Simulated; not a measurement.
## Single-point calculation of ZrO₂

System: ZrO₂ (Fm-3m, 3 atoms in the cell).
Method: DFT PBE+D3(BJ), scalar-relativistic, plane waves, PAW, no spin polarisation.

The structure was made by a generator, so it may or may not be a known phase. Figures and captions count atoms from 1; the log counts them from 0 in places.

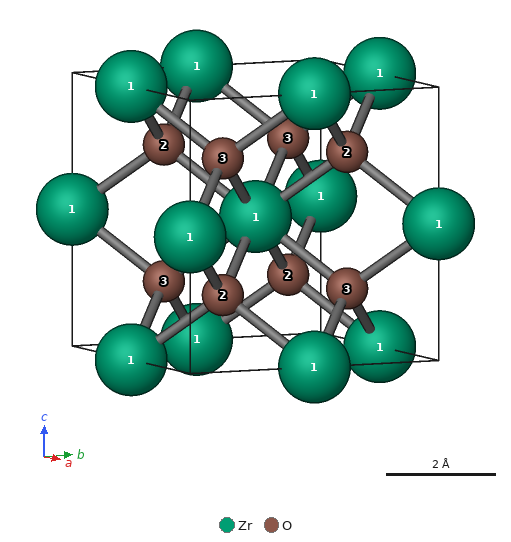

Figure 1. The structure (ball-and-stick view of the cell 4 times as large as that of the calculation, set on its symmetry axes, seen at an oblique angle; atoms are numbered from 1 in the order of the input).

### Input
```yaml
crystal:
  lattice:
    - [0.0, 2.5438747277, 2.5438747277]
    - [2.5438747277, 0.0, 2.5438747277]
    - [2.5438747277, 2.5438747277, 0.0]
  atoms:
    - { symbol: Zr, position: [0.5, 0.5, 0.5] }
    - { symbol: O, position: [0.75, 0.75, 0.75] }
    - { symbol: O, position: [0.25, 0.25, 0.25] }
basis:
  ecutwfc: 420
kpoints:
  mp_grid: { grid: [8, 8, 8] }
  band_path: { path: [VBM, CBM], npoints: 2 }
hamiltonian:
  xc: pbe
  dispersion: d3bj
scf:
  occupations: { method: gaussian, width: 0.02 }
output:
  forces: false
  stress: false
  eigenvalues: true
checkpoint:
  read: start.run
  write: ck
  compress: false
  write_wavefunctions: false
  write_every: 100000
```

Run on 1 thread of Intel Xeon (Granite Rapids), 16 GiB of memory available, shared host.

Launch command:
```bash
dft run input.yaml --threads 1 --pin off --max-ram 2048MiB --backend cpu --events-out ev --progress --plain --runs-dir out
```

### What the program printed
```
Warning: checkpoint.read: basis.xc_grid differs: saved 2, current 1 (points along each axis for each point of the dense box; where the key is left out runs that use forces, runs that use the stress, dielectric runs by a finite field, finite-displacement phonons, runs of phonons.displacement_patterns under a GGA or a meta-GGA, phonons by method: dfpt, dielectric runs by the response, runs on support functions, runs on PAW files under a meta-GGA or a hybrid on one, runs at kind: all_electron or under a hybrid on a GGA, runs under a text's formulas of a gradient, and runs on PAW files that evaluate rPW86 or Becke's exchange or LYP's correlation can take a finer level, which can go by the root key accuracy; a number is taken as typed: the saved number, typed, holds this deck to the state's level, where the deck is accepted there); the SCF iterates at this deck's level from the saved density; a trajectory continued from that state goes on on another energy surface; basis.xc_grid: 2, typed and accepted, keeps it on the saved one
Engine: dft, x86_64-unknown-linux-gnu
Pseudopotentials: kind: paw
Pseudopotential: Zr, paw, valence charge 12, recommended cutoff 420 eV (normal), Zr.paw
Pseudopotential: O, paw, valence charge 6, recommended cutoff 420 eV (normal), O.paw
Functional definition: PBE
  parameter kappa = 0.804
  parameter beta = 0.06672455060314922
  exchange = pbe_x(kappa = kappa, mu = beta*pi^2/3)
  correlation = pbe_c(beta = beta)
Crystal: 3 atoms, lattice volume = 32.924 Å³
Basis set: ecut = 420 eV, 645 PW (Γ)
Bands: 16, of which v1, the nominal top of the filled ones, is band 12 counted from 1 (11 counted from 0)
Symmetry: 48 space group operations
Space group: Fm-3m (ITA 225), of the structure as read, at distance tolerance 3.2e-5 Å
k-points: 29 of 512
Non-local potential: Zr, projectors of the file, l = 0: 3, l = 1: 2, l = 2: 2, l = 3: 2
Non-local potential: O, projectors of the file, l = 0: 2, l = 1: 2, l = 2: 1
PAW form: soft (Blöchl's): semilocal exchange-correlation on the pseudo side does not see the compensation charge
PAW one-centre angular grid: Zr, 590 points (default); XC on 64 Gauss nodes
PAW one-centre angular grid: O, 110 points (default); XC on 64 Gauss nodes
Initial density: read from a saved state, or passed on in memory by an earlier SCF of this step, an earlier step, the calling program or the single point that the run made first
Initial wavefunctions: pseudopotential atomic-orbital guess
Functional: x = pbe(κ = 0.804, μ = 0.2195149727645171), c = pbe(β = 0.06672455060314922)
iter 1 solved again at ethr=4.25e-8 eV; its pass at ethr=3.10e-3 eV (dr2=1.02e-5 eV) is discarded
SCF iter   1: F=—  HF=-5324.615947 eV  |F-HF|=—  |Δ(HF+E_count)|=         —  Δρ=5.03e-6  dr2=4.58e-9  ethr=4.25e-8  ⟨swp⟩=3.5  Hψ=3650  notcnv=0
preconditioner: auto → none  [insulator: Δε(μ)=3.364 eV  Ē_g=17.263 eV  σ=0.020 eV  W_gap=1.00  n_scr=14 (ndim 8)  ℏωp=30.4 eV  f_vac=0.024  D(μ)=0.00/eV (n_scr^D=0)  ε∞_Penn≈4.1]
SCF iter   2: F=-5324.615947 eV  HF=-5324.615947 eV  |F-HF|=8.23e-10  |Δ(HF+E_count)|=   5.84e-9  Δρ=3.20e-6  dr2=1.85e-9  ethr=1.91e-11  ⟨swp⟩=4.9  Hψ=1619  notcnv=0
SCF 1 converged in 2 iterations: F = -5324.615947 eV  dr2 = 1.85e-9
  greatest PAW one-centre occupation: 0.995 electrons in one spin orbital (limit 2), on the Zr atom at site 0 (counted from 0), in its partial waves of l = 0
NSCF: frozen V_eff on 16 k-points
NSCF: frozen V_eff on 16 k-points
NSCF: frozen V_eff on 16 k-points
NSCF: frozen V_eff on 4 k-points
NSCF: frozen V_eff on 6 k-points
NSCF: frozen V_eff on 5 k-points
NSCF: frozen V_eff on 5 k-points
NSCF: frozen V_eff on 5 k-points
NSCF: frozen V_eff on 3 k-points
NSCF: frozen V_eff on 3 k-points
SCF converged after 2 iterations
Free energy (F): -5324.615947 eV
Harris-Foulkes:  -5324.615947 eV  (|F-HF|=8.23e-10)
Internal energy: -5324.615947 eV  (E = F + TS)
E sigma→0 (E₀):  -5324.615947 eV
Fermi energy:    13.855741 eV
--- Per-component energies (eV) ---
  E_band       = -60.317207
  E_kinetic    = 688.117597
  E_local      = -1138.999230  (includes V_loc(G=0)·N_el)
  E_nonlocal   = 171.155107
  E_hartree    = 376.245031
  E_xc         = -312.163560
  E_vxc        = -383.117124  (∫ρ·V_xc dr)
  E_paw        = -3268.861481  (= ΣΔE_a)
  E_vpaw       = -149.969132  (= ΣTr[D̂ρ^β])
  E_aug_tail   = 0.005025  (compensation charges beyond the density's cutoff)
  E_ewald      = -1839.312085
  E_disp       = -0.802352  (pairwise vdW)
  E_smearing   = -0.000000  (= −TS)
  E_closure    = -0.000000  (closes the sum)
  Σ components = -5324.615947   (vs F -5324.615947, Δ=0.00e0)
--- Band table (eV; the first three rows and the last of 29) ---
  k-point 0: bands = ["-35.9007", "-13.7203", "-13.7203", "-13.7203", "-6.0301", "-3.4645", "6.9355", "6.9355", "6.9355", "11.6407", "11.6407", "11.6407", "15.5374", "15.5374", "18.7647", "21.5537"]
  k-point 1: bands = ["-35.8939", "-13.8327", "-13.7307", "-13.7307", "-5.8120", "-3.6210", "7.0863", "7.0863", "7.3550", "11.2737", "11.3625", "11.3625", "15.8224", "15.8224", "19.2321", "21.0390"]
  k-point 2: bands = ["-35.8772", "-14.0858", "-13.7558", "-13.7558", "-5.3436", "-3.9004", "7.4560", "7.4560", "8.3439", "10.5409", "10.8736", "10.8736", "16.2321", "16.2321", "19.0085", "20.9007"]
  k-point 28: bands = ["-35.8378", "-14.1920", "-14.1920", "-13.8999", "-4.2749", "-4.2749", "7.4292", "7.5132", "9.7952", "9.7952", "10.7951", "11.9721", "16.6245", "16.7629", "18.4741", "18.4741"]
```

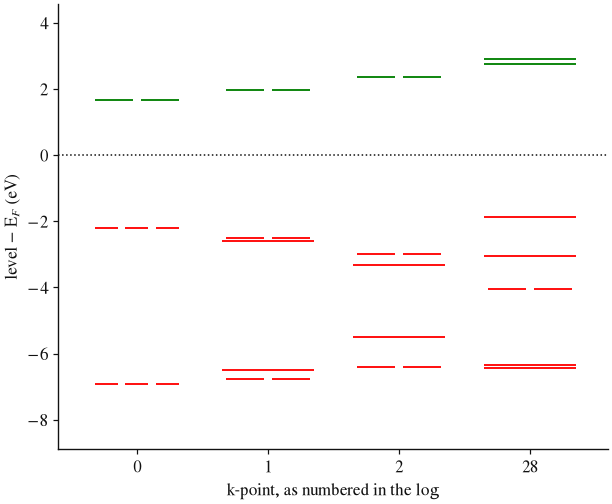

Figure 2. Kohn–Sham levels near the Fermi level (dotted) at the few k-points that the log prints; levels within 0.02 eV of each other stand side by side. Among these points the highest filled and lowest empty levels are 3.57 eV apart; the gap on the full mesh, 3.36 eV, has an edge at a point that isn't printed.

### Summary

| quantity | value |
| --- | --- |
| outcome | converged |
| space group (tolerance 0.01 Å) | Fm-3m (225) |
| electrons treated | 24 |
| free energy | −5324.6159 eV |
| Fermi energy | 13.856 eV |
| gap on the k-point mesh | 3.36 eV |
| gap on the band path | 3.36 eV |
| wall time | 0.97 s |
| peak memory | 0.34 GiB |
